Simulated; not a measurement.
**CuO: density, localisation and related maps**

Input

```
crystal:
  lattice:
    - [1.5891835966, 0.9175155773, 6.0895965326]
    - [-1.5891835966, 0.9175155773, 6.0895965326]
    - [0.0, -1.8350311546, 6.0895965326]
  atoms:
    - { symbol: Cu, position: [0.0, 0.0, 0.0] }
    - { symbol: Cu, position: [0.5, 0.5, 0.5] }
    - { symbol: O, position: [0.1065872859, 0.1065872859, 0.1065872859] }
    - { symbol: O, position: [0.8934127141, 0.8934127141, 0.8934127141] }
basis:
  ecutwfc: 420
kpoints:
  mp_grid: { grid: [18, 18, 18] }
hamiltonian:
  xc: pbe
  hubbard: { sites: [{ species: Cu, l: d, u_eff: 4.0 }] }
scf:
  occupations: { method: gaussian, width: 0.1 }
output:
  forces: true
  stress: true
  eigenvalues: true
  write_density: true
  write_potential: true
  elf: true
  volumetric_format: npy
```

Launched as:

```sh
dft run input.yaml --threads 1 --pin off --max-ram 2560MiB --backend cpu --events-out ev --progress --plain --runs-dir out
```

Below, planes, directions and counts refer to the conventional cell (a = 3.18 Å, b = 3.18 Å, c = 18.27 Å, α = 90.00°, β = 90.00°, γ = 120.00°).

Space group R-3m; started from the delafossite prototype, which need not be the ambient phase; computed pressure about −15 GPa in this cell; computed without spin polarisation; Hubbard U of 4 eV on Cu d only.

Theory: DFT PBE+U, scalar-relativistic, plane waves, PAW.

Core electrons are frozen (PAW), and the valence fields are smoothed inside the atomic spheres.

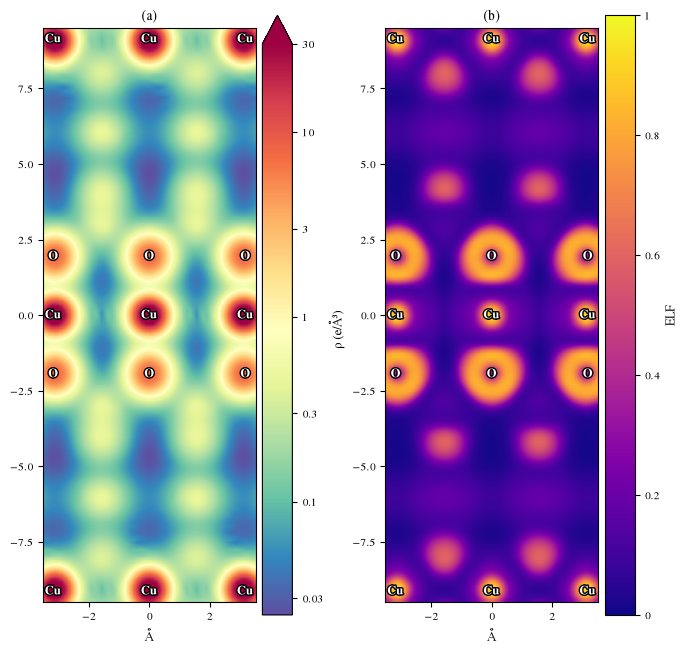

Figure 1. (a) valence charge density (pseudo); (b) ELF on the (010) plane of the conventional cell.

Q: Describe what can be read from this map.

A:
- Atoms in the plane: Cu and O.
- Atoms just off the plane (Cu, 0.9 Å away and O, 0.9 Å away) can leave unmarked features too.
- Cu–O (1.95 Å): ρ at the midpoint is about 0.66 e/Å³; the ELF peaks at about 0.85 in the valence shell of O, 0.6 Å from its nucleus, and is about 0.20 at the midpoint (no shared electron pair shows on this line).
- Between the atoms the lowest density in this plane is 0.02 e/Å³.
- The features right at Cu lie inside the PAW spheres, where the map follows smoothed inner orbitals and isn't to be read closely.

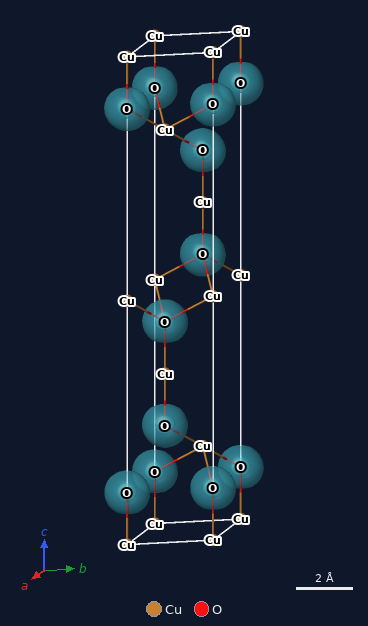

Figure 2. Isosurface of the electron localisation function at 0.7 (cyan), seen slightly off an axis. Only the valence region is drawn (cores and ρ < 0.01 e/Å³ removed). Sticks mark near contacts.

Q: What do the ELF domains correspond to?

A: The ELF exceeds this value in six regions wrapped around O (the valence shell of each), counted in one cell of 12 atoms. Any copies at cell faces, edges or corners count once.


 Cu–O (2.14 Å): the ELF peaks at about 0.85 in the valence shell of O, 0.6 Å from its nucleus, and is about 0.20 at the midpoint (no shared electron pair shows on this line).

Q: Metal or insulator at this level of theory?

A: It has no gap at the Fermi level in this calculation; for some compounds with open d or f shells that is a failure of the functional, or of the magnetic order tried, and not a property.

Timing: the PBE+U single point behind this (4 atoms in its input) took 1.8 min (wall time) on one thread of Arm Neoverse V1, with a peak memory of 1.4 GiB. The host was shared with other jobs. The program was a development build.
